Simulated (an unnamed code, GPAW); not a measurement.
# Ballistic transport through a Ga chain with an H atom on top of one atom, from relaxation to T(E)

Wanted: T(E) of a Ga chain with an H atom on top of one atom at a relaxed geometry in two programs, beside the unrelaxed structure.

Program: GPAW 26.7.0 and the unnamed code. Level of theory: unnamed-code plane waves; relaxation of the junction with the lead ends held, in the first sound run; inputs show where later runs differ. Results are calculated unless marked as measured.

## 1. Starting point

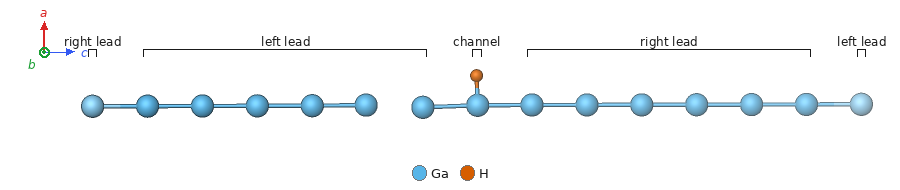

The cell as given, from the side, with the c axis across the page (gallium blue, hydrogen orange). Some periodic images of atoms are drawn too.

The cell holds 14 atoms: 13 Ga and 1 H. Its edges and angles: a = 9.000 Å, b = 9.000 Å, c = 33.150 Å, α = 90.0°, β = 90.0°, γ = 90.0°. Regions: left lead, 6 atoms (6 Ga); channel, 2 atoms (1 Ga and 1 H); right lead, 6 atoms (6 Ga). Vacuum lies along a and b. The structure is stacked along c, and the current runs across the ab planes.

## 2. Relaxing the atoms

Transmission follows bond lengths closely, so the atoms between the held lead ends are relaxed first, from a slightly shaken start that lets symmetry break.

File input.yaml:

```yaml
crystal:
  lattice:
    - [9.0, 0.0, 0.0]
    - [0.0, 9.0, 0.0]
    - [0.0, 0.0, 33.15]
  atoms:
    - { symbol: Ga, position: [0.5, 0.5, 0.0384615385] }
    - { symbol: Ga, position: [0.5, 0.5, 0.1153846154] }
    - { symbol: Ga, position: [0.5, 0.5, 0.1923076923] }
    - { symbol: Ga, position: [0.5, 0.5, 0.2692307692] }
    - { symbol: Ga, position: [0.5023183992, 0.4967350861, 0.344729873] }
    - { symbol: Ga, position: [0.4902500981, 0.4988225595, 0.4242059786] }
    - { symbol: Ga, position: [0.5001102421, 0.5017061468, 0.5009260074] }
    - { symbol: H, position: [0.6526039578, 0.5088409557, 0.4992064179] }
    - { symbol: Ga, position: [0.5012451769, 0.5091319361, 0.5768196811] }
    - { symbol: Ga, position: [0.5003809817, 0.4982937349, 0.6541488927] }
    - { symbol: Ga, position: [0.5, 0.5, 0.7307692308] }
    - { symbol: Ga, position: [0.5, 0.5, 0.8076923077] }
    - { symbol: Ga, position: [0.5, 0.5, 0.8846153846] }
    - { symbol: Ga, position: [0.5, 0.5, 0.9615384615] }
kpoints:
  mp_grid: { grid: [1, 1, 3] }
hamiltonian:
  xc: pbe
scf:
  occupations: { method: fermi_dirac, width: 0.1 }
relax:
  f_tol: 0.03
  max_steps: 80
  constraints: [{ sites: [0, 1, 2, 3, 10, 11, 12, 13] }]
```

On the command line:

```bash
> dft run input.yaml --threads 4 --pin off --max-ram 8192MiB --backend cpu --events-out ev --progress --plain --runs-dir out
```

Numbers of over 12 decimals in the logs are rounded to 6 here.

The log of the run:

```text
Engine: dft, x86_64-unknown-linux-gnu
Pseudopotentials: kind: paw
Pseudopotential: Ga, paw, valence charge 13, recommended cutoff 420 eV (normal), Ga.paw
Pseudopotential: H, paw, valence charge 1, recommended cutoff 420 eV (normal), H.paw
Functional definition: PBE
  parameter kappa = 0.804
  parameter beta = 0.066725
  exchange = pbe_x(kappa = kappa, mu = beta*pi^2/3)
  correlation = pbe_c(beta = beta)
Crystal: 14 atoms, lattice volume = 2685.150 Å³
Basis set: ecut = 420 eV, 52379 PW (Γ), exchange–correlation on 128×128×450 points (8 copies of the dense FFT grid, shifted against one another)
Bands: 102, of which v1, the nominal top of the filled ones, is band 85 counted from 1 (84 counted from 0)
Symmetry: 1 space group operations
Space group: P1 (ITA 1), of the structure as read, at distance tolerance 1.4e-4 Å
k-points: 2 of 3 (time reversal used)
Non-local potential: Ga, projectors of the file, l = 0: 2, l = 1: 2, l = 2: 3, l = 3: 1
Non-local potential: H, projectors of the file, l = 0: 2, l = 1: 1
PAW form: soft (Blöchl's): semilocal exchange-correlation on the pseudo side does not see the compensation charge
PAW one-centre angular grid: Ga, 590 points (default); XC on 64 Gauss nodes
PAW one-centre angular grid: H, 110 points (default); XC on 64 Gauss nodes
Initial density: superposition of atomic densities (neutral atoms: chi_scale 0, normalization atom), corrected by the library's trained network
Initial wavefunctions: pseudopotential atomic-orbital guess
Functional: x = pbe(κ = 0.804, μ = 0.219515), c = pbe(β = 0.066725)
SCF iter   1: F=—  HF=-49177.834254 eV  |F-HF|=—  |Δ(HF+E_count)|=         —  Δρ=1.10e-3  dr2=5.63e-1  ethr=1.77e-3  ⟨swp⟩=6.5  Hψ=701  notcnv=0
preconditioner: auto → LDOS  [metal: Δε(μ)=0.067 eV  Ē_g=13.690 eV  σ=0.100 eV  W_gap=0.16  n_scr=246 (ndim 8)  ℏωp=9.3 eV  f_vac=0.737  D(μ)=22.89/eV (n_scr^D=84)  β→1.0]
SCF iter   2: F=—  HF=-49177.827853 eV  |F-HF|=—  |Δ(HF+E_count)|=   6.40e-3  Δρ=4.56e-4  dr2=1.78e-2  ethr=3.31e-4  ⟨swp⟩=2.0  Hψ=239  notcnv=0
SCF iter   3: F=—  HF=-49177.829428 eV  |F-HF|=—  |Δ(HF+E_count)|=   1.58e-3  Δρ=2.35e-4  dr2=4.81e-3  ethr=1.05e-5  ⟨swp⟩=2.0  Hψ=377  notcnv=0
SCF iter   4: F=—  HF=-49177.829153 eV  |F-HF|=—  |Δ(HF+E_count)|=   2.75e-4  Δρ=1.55e-4  dr2=1.75e-3  ethr=2.83e-6  ⟨swp⟩=2.0  Hψ=376  notcnv=0
SCF iter   5: F=—  HF=-49177.828915 eV  |F-HF|=—  |Δ(HF+E_count)|=   2.38e-4  Δρ=7.67e-5  dr2=2.70e-4  ethr=1.03e-6  ⟨swp⟩=2.0  Hψ=376  notcnv=0
SCF iter   6: F=—  HF=-49177.828843 eV  |F-HF|=—  |Δ(HF+E_count)|=   7.18e-5  Δρ=2.50e-5  dr2=6.07e-5  ethr=1.59e-7  ⟨swp⟩=2.0  Hψ=377  notcnv=0
SCF iter   7: F=-49177.828830 eV  HF=-49177.828843 eV  |F-HF|=1.22e-5  |Δ(HF+E_count)|=   7.95e-7  Δρ=1.19e-5  dr2=1.72e-5  ethr=1.32e-8  ⟨swp⟩=4.0  Hψ=602  notcnv=0
SCF 1 converged in 7 iterations: F = -49177.828830 eV  dr2 = 1.72e-5
  greatest PAW one-centre occupation: 0.995 electrons in one spin orbital (limit 2), on the Ga atom at site 5 (counted from 0), in its partial waves of l = 2
relax step   1: F+E_penalty+E_count = -49177.82883040 eV  Δ(F+E_penalty+E_count) = +0.000e0 eV  max|allowed force component| = 4.662e0 eV/Å  Δτ_max = 0.0000 Å  (7 SCF iters, dr2 threshold 2.25e-5 eV, accepted)
Initial density: handed on by an earlier stage of this run
Initial wavefunctions: those handed on with the density
iter 1 solved again at ethr=1.01e-4 eV; its pass at ethr=3.10e-3 eV (dr2=1.72e-1 eV) is discarded
SCF iter   1: F=—  HF=-49178.275113 eV  |F-HF|=—  |Δ(HF+E_count)|=         —  Δρ=2.37e-3  dr2=1.56e-1  ethr=1.01e-4  ⟨swp⟩=1.0  Hψ=580  notcnv=0
preconditioner: auto → LDOS  [metal: Δε(μ)=0.065 eV  Ē_g=13.636 eV  σ=0.100 eV  W_gap=0.16  n_scr=246 (ndim 8)  ℏωp=9.3 eV  f_vac=0.739  D(μ)=23.47/eV (n_scr^D=92)  β→1.0]
SCF iter   2: F=—  HF=-49178.249213 eV  |F-HF|=—  |Δ(HF+E_count)|=   2.59e-2  Δρ=6.90e-4  dr2=2.79e-2  ethr=9.20e-5  ⟨swp⟩=2.0  Hψ=292  notcnv=0
SCF iter   3: F=—  HF=-49178.243522 eV  |F-HF|=—  |Δ(HF+E_count)|=   5.69e-3  Δρ=2.14e-4  dr2=1.29e-3  ethr=1.64e-5  ⟨swp⟩=2.0  Hψ=258  notcnv=0
SCF iter   4: F=—  HF=-49178.243333 eV  |F-HF|=—  |Δ(HF+E_count)|=   1.89e-4  Δρ=1.07e-4  dr2=4.90e-4  ethr=7.61e-7  ⟨swp⟩=2.0  Hψ=408  notcnv=0
SCF iter   5: F=—  HF=-49178.243193 eV  |F-HF|=—  |Δ(HF+E_count)|=   1.40e-4  Δρ=3.20e-5  dr2=9.86e-5  ethr=2.88e-7  ⟨swp⟩=2.0  Hψ=365  notcnv=0
SCF iter   6: F=-49178.243185 eV  HF=-49178.243196 eV  |F-HF|=1.08e-5  |Δ(HF+E_count)|=   3.16e-6  Δρ=1.21e-5  dr2=1.73e-5  ethr=5.80e-8  ⟨swp⟩=4.0  Hψ=602  notcnv=0
SCF 2 converged in 6 iterations: F = -49178.243185 eV  dr2 = 1.73e-5
relax step   2: F+E_penalty+E_count = -49178.24318494 eV  Δ(F+E_penalty+E_count) = -4.144e-1 eV  max|allowed force component| = 1.845e0 eV/Å  Δτ_max = 0.1934 Å  (6 SCF iters, dr2 threshold 1.00e-4 eV, accepted)
SCF iter   1: F=—  HF=-49178.380029 eV  |F-HF|=—  |Δ(HF+E_count)|=         —  Δρ=1.45e-3  dr2=1.59e-1  ethr=1.08e-3  ⟨swp⟩=4.0  Hψ=382  notcnv=0
preconditioner: auto → LDOS  [metal: Δε(μ)=0.085 eV  Ē_g=13.638 eV  σ=0.100 eV  W_gap=0.21  n_scr=246 (ndim 8)  ℏωp=9.3 eV  f_vac=0.739  D(μ)=23.29/eV (n_scr^D=92)  β→1.0]
SCF iter   2: F=—  HF=-49178.371099 eV  |F-HF|=—  |Δ(HF+E_count)|=   8.93e-3  Δρ=5.06e-4  dr2=4.05e-2  ethr=9.33e-5  ⟨swp⟩=2.0  Hψ=321  notcnv=0
SCF iter   3: F=—  HF=-49178.368796 eV  |F-HF|=—  |Δ(HF+E_count)|=   2.30e-3  Δρ=1.15e-4  dr2=2.14e-3  ethr=2.38e-5  ⟨swp⟩=2.0  Hψ=229  notcnv=0
SCF iter   4: F=—  HF=-49178.368825 eV  |F-HF|=—  |Δ(HF+E_count)|=   2.87e-5  Δρ=8.33e-5  dr2=2.83e-4  ethr=1.26e-6  ⟨swp⟩=2.0  Hψ=332  notcnv=0
SCF iter   5: F=-49178.368691 eV  HF=-49178.368790 eV  |F-HF|=9.96e-5  |Δ(HF+E_count)|=   3.47e-5  Δρ=4.41e-5  dr2=7.62e-5  ethr=5.88e-8  ⟨swp⟩=3.0  Hψ=781  notcnv=0
SCF 3 converged in 5 iterations: F = -49178.368691 eV  dr2 = 7.62e-5
relax step   3: F+E_penalty+E_count = -49178.36869063 eV  Δ(F+E_penalty+E_count) = -1.255e-1 eV  max|allowed force component| = 1.230e0 eV/Å  Δτ_max = 0.2000 Å  (5 SCF iters, dr2 threshold 1.00e-4 eV, accepted)
[... from here on, the SCF cycles and remarks between the steps are left out ...]
relax step   4: F+E_penalty+E_count = -49178.51464013 eV  Δ(F+E_penalty+E_count) = -1.459e-1 eV  max|allowed force component| = 2.280e-1 eV/Å  Δτ_max = 0.1936 Å  (6 SCF iters, dr2 threshold 1.00e-4 eV, accepted)
relax step   5: F+E_penalty+E_count = -49178.61270185 eV  Δ(F+E_penalty+E_count) = -9.806e-2 eV  max|allowed force component| = 1.744e-1 eV/Å  Δτ_max = 0.1952 Å  (7 SCF iters, dr2 threshold 3.25e-6 eV, accepted)
relax step   6: F+E_penalty+E_count = -49178.69227974 eV  Δ(F+E_penalty+E_count) = -7.958e-2 eV  max|allowed force component| = 1.692e-1 eV/Å  Δτ_max = 0.1952 Å  (8 SCF iters, dr2 threshold 1.90e-6 eV, accepted)
relax step   7: F+E_penalty+E_count = -49178.71994698 eV  Δ(F+E_penalty+E_count) = -2.767e-2 eV  max|allowed force component| = 6.497e-2 eV/Å  Δτ_max = 0.1944 Å  (7 SCF iters, dr2 threshold 1.67e-5 eV, accepted)
relax step   8: F+E_penalty+E_count = -49178.72495023 eV  Δ(F+E_penalty+E_count) = -5.003e-3 eV  max|allowed force component| = 1.180e-1 eV/Å  Δτ_max = 0.2000 Å  (10 SCF iters, accepted)
relax step   9: F+E_penalty+E_count = -49178.73304798 eV  Δ(F+E_penalty+E_count) = -8.098e-3 eV  max|allowed force component| = 4.144e-2 eV/Å  Δτ_max = 0.0886 Å  (7 SCF iters, dr2 threshold 2.05e-6 eV, accepted)
relax step  10: F+E_penalty+E_count = -49178.73584869 eV  Δ(F+E_penalty+E_count) = -2.801e-3 eV  max|allowed force component| = 2.780e-2 eV/Å  Δτ_max = 0.0543 Å  (8 SCF iters, accepted)
relax step  11: F+E_penalty+E_count = -49178.73998329 eV  Δ(F+E_penalty+E_count) = -4.135e-3 eV  max|allowed force component| = 4.286e-2 eV/Å  Δτ_max = 0.1745 Å  (9 SCF iters, accepted)
relax step  12: F+E_penalty+E_count = -49178.74072631 eV  Δ(F+E_penalty+E_count) = -7.430e-4 eV  max|allowed force component| = 2.646e-2 eV/Å  Δτ_max = 0.0516 Å  (8 SCF iters, accepted)
relax step  13: F+E_penalty+E_count = -49178.74119060 eV  Δ(F+E_penalty+E_count) = -4.643e-4 eV  max|allowed force component| = 8.079e-3 eV/Å  Δτ_max = 0.0475 Å  (8 SCF iters, accepted)
SCF iter   1: F=—  HF=-49178.741703 eV  |F-HF|=—  |Δ(HF+E_count)|=         —  Δρ=2.19e-4  dr2=3.47e-3  ethr=2.19e-5  ⟨swp⟩=3.0  Hψ=358  notcnv=0
preconditioner: auto → LDOS  [metal: Δε(μ)=0.062 eV  Ē_g=13.623 eV  σ=0.100 eV  W_gap=0.15  n_scr=246 (ndim 8)  ℏωp=9.3 eV  f_vac=0.736  D(μ)=23.14/eV (n_scr^D=92)  β→1.0]
SCF iter   2: F=—  HF=-49178.741466 eV  |F-HF|=—  |Δ(HF+E_count)|=   2.38e-4  Δρ=8.62e-5  dr2=3.06e-4  ethr=2.04e-6  ⟨swp⟩=2.0  Hψ=373  notcnv=0
SCF iter   3: F=—  HF=-49178.741448 eV  |F-HF|=—  |Δ(HF+E_count)|=   1.78e-5  Δρ=3.06e-5  dr2=5.51e-5  ethr=1.80e-7  ⟨swp⟩=2.0  Hψ=367  notcnv=0
SCF iter   4: F=—  HF=-49178.741448 eV  |F-HF|=—  |Δ(HF+E_count)|=   5.35e-7  Δρ=9.22e-6  dr2=7.32e-6  ethr=3.24e-8  ⟨swp⟩=2.0  Hψ=345  notcnv=0
SCF iter   5: F=—  HF=-49178.741449 eV  |F-HF|=—  |Δ(HF+E_count)|=   1.42e-6  Δρ=7.23e-6  dr2=1.48e-6  ethr=4.31e-9  ⟨swp⟩=2.0  Hψ=375  notcnv=0
SCF iter   6: F=—  HF=-49178.741448 eV  |F-HF|=—  |Δ(HF+E_count)|=   6.88e-7  Δρ=1.70e-6  dr2=2.81e-7  ethr=8.69e-10  ⟨swp⟩=2.0  Hψ=375  notcnv=0
SCF iter   7: F=-49178.741448 eV  HF=-49178.741448 eV  |F-HF|=2.77e-8  |Δ(HF+E_count)|=   1.96e-8  Δρ=8.40e-7  dr2=6.26e-8  ethr=5.88e-11  ⟨swp⟩=4.0  Hψ=606  notcnv=0
SCF 14 converged in 7 iterations: F = -49178.741448 eV  dr2 = 6.26e-8
relax step  14: F+E_penalty+E_count = -49178.74144825 eV  Δ(F+E_penalty+E_count) = -2.576e-4 eV  max|allowed force component| = 8.349e-3 eV/Å  Δτ_max = 0.0451 Å  (7 SCF iters, accepted)
SCF converged after 7 iterations
Free energy (F): -49178.741448 eV
Harris-Foulkes:  -49178.741448 eV  (|F-HF|=2.77e-8)
Internal energy: -49178.015687 eV  (E = F + TS)
E sigma→0 (E₀):  -49178.378568 eV
Entropy (-TS):   -0.725761 eV (-51.840 meV/atom)
Fermi energy:    -2.517109 eV
--- Per-component energies (eV) ---
  E_band       = -2537.369243
  E_kinetic    = 1481.282714
  E_local      = -50822.854756  (includes V_loc(G=0)·N_el)
  E_nonlocal   = 5469.401083
  E_hartree    = 23650.127386
  E_xc         = -890.851168
  E_vxc        = -736.580935  (∫ρ·V_xc dr)
  E_paw        = -25785.784261  (= ΣΔE_a)
  E_vpaw       = -5228.871760  (= ΣTr[D̂ρ^β])
  E_aug_tail   = -0.002583  (compensation charges beyond the density's cutoff)
  E_ewald      = -2279.334103
  E_smearing   = -0.725761  (= −TS)
  E_closure    = 0.000000  (closes the sum)
  Σ components = -49178.741448   (vs F -49178.741448, Δ=0.00e0)
--- Forces (eV/Å), atoms counted from 1 ---
  atom   1  Ga     0.00835443     0.01905463     0.03329698
  atom   2  Ga    -0.00656830    -0.00372256     0.06018214
  atom   3  Ga    -0.05673946    -0.09511012    -0.08659097
  atom   4  Ga     0.04849010     0.08006104     0.29204366
  atom   5  Ga     0.00109984     0.00436350     0.00115036
  atom   6  Ga    -0.00231748    -0.00305806    -0.00391283
  atom   7  Ga    -0.00522955     0.00260122     0.00442763
  atom   8  H      0.00834870     0.00197408     0.00096960
  atom   9  Ga     0.00002104     0.00110980    -0.00272941
  atom  10  Ga     0.00273183    -0.00392105    -0.00495785
  atom  11  Ga     0.06346070     0.07361873    -0.28614488
  atom  12  Ga    -0.07168948    -0.08469011     0.08919964
  atom  13  Ga    -0.00907083    -0.00151193    -0.05874223
  atom  14  Ga     0.01908716     0.00921276    -0.03820603
  max |Σ_I F_I| component: 2.13e-5 eV/Å
--- Relaxed structure (14 steps of the walk, 14 accepted, 0 SCFs on fresh bases) ---
  F+E_penalty+E_count = -49178.74144825 eV   max|allowed force component| = 8.349e-3 eV/Å
  atoms:
    - { symbol: Ga, position: [0.5, 0.5, 0.0384615385] }
    - { symbol: Ga, position: [0.5, 0.5, 0.1153846154] }
    - { symbol: Ga, position: [0.5, 0.5, 0.1923076923] }
    - { symbol: Ga, position: [0.5, 0.5, 0.2692307692] }
    - { symbol: Ga, position: [0.444975, 0.401360, 0.343993] }
    - { symbol: Ga, position: [0.480872, 0.498024, 0.422916] }
    - { symbol: Ga, position: [0.514070, 0.446791, 0.500251] }
    - { symbol: H, position: [0.691829, 0.486900, 0.499953] }
    - { symbol: Ga, position: [0.480656, 0.497605, 0.577639] }
    - { symbol: Ga, position: [0.431243, 0.408612, 0.656421] }
    - { symbol: Ga, position: [0.5, 0.5, 0.730769] }
    - { symbol: Ga, position: [0.5, 0.5, 0.8076923077] }
    - { symbol: Ga, position: [0.5, 0.5, 0.884615] }
    - { symbol: Ga, position: [0.5, 0.5, 0.961538] }
```

Elapsed: 87 s, on 4 threads of Intel Xeon 6975P-C (Granite Rapids), shared host; peak memory 2.7 GiB.

The steps of the relaxation:

```
step  energy less that of the first step (eV)  largest force component (eV/Å)
   1                                   0.0000                          4.6620
   2                                  -0.4144                          1.8454
   3                                  -0.5399                          1.2297
   4                                  -0.6858                          0.2280
   5                                  -0.7839                          0.1744
   6                                  -0.8635                          0.1692
   7                                  -0.8911                          0.0650
   8                                  -0.8961                          0.1180
   9                                  -0.9042                          0.0414
  10                                  -0.9070                          0.0278
  11                                  -0.9112                          0.0429
  12                                  -0.9119                          0.0265
  13                                  -0.9124                          0.0081
  14                                  -0.9126                          0.0083
```

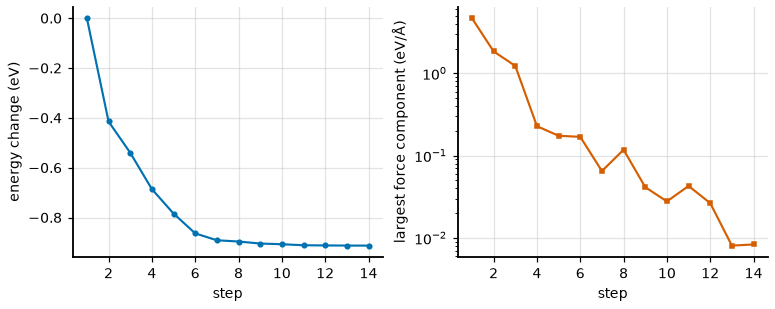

Energy and largest force along the relaxation.

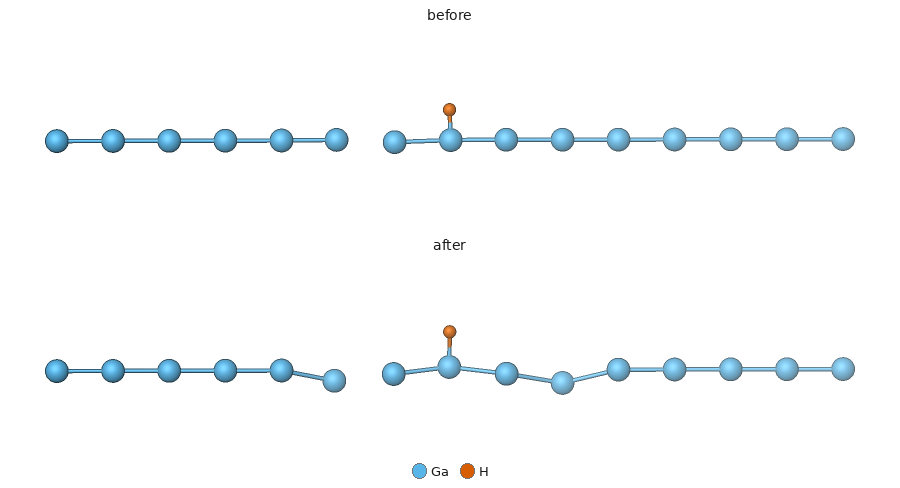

Before and after, at one scale.

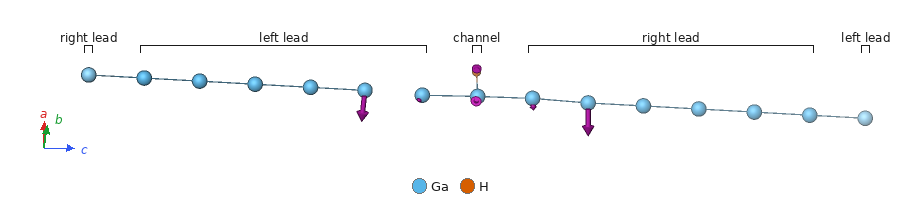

Displacements in the relaxation, exaggerated; the longest in the cell stands for 1.02 Å. Some periodic images of atoms are drawn too.

The atoms that moved most (Å):

```
atom      dx      dy      dz  length
Ga10  -0.622  -0.807   0.075   1.022
 Ga5  -0.516  -0.858  -0.024   1.002
 Ga7   0.126  -0.494  -0.022   0.510
  H8   0.353  -0.197   0.025   0.405
 Ga9  -0.185  -0.104   0.027   0.214
 Ga6  -0.084  -0.007  -0.043   0.095
```

This step gave:

```yaml
free_energy: -49178.7414 eV
smearing_term_ts: 0.7258 eV
symmetry_operations: 1
```

The relaxation lowered the energy of the cell by 0.913 eV.

[end of part 1 of 4]

[Logs are printed without paths, hosts, clocks, repeated set-up lines and the standing remarks that a program may print on its own settings, such as how far it seeks lower states.]

[Hosts, paths, dates, database ids (printed as entryN), source tags and the programs' standing remarks are cut or masked in the printed files.]
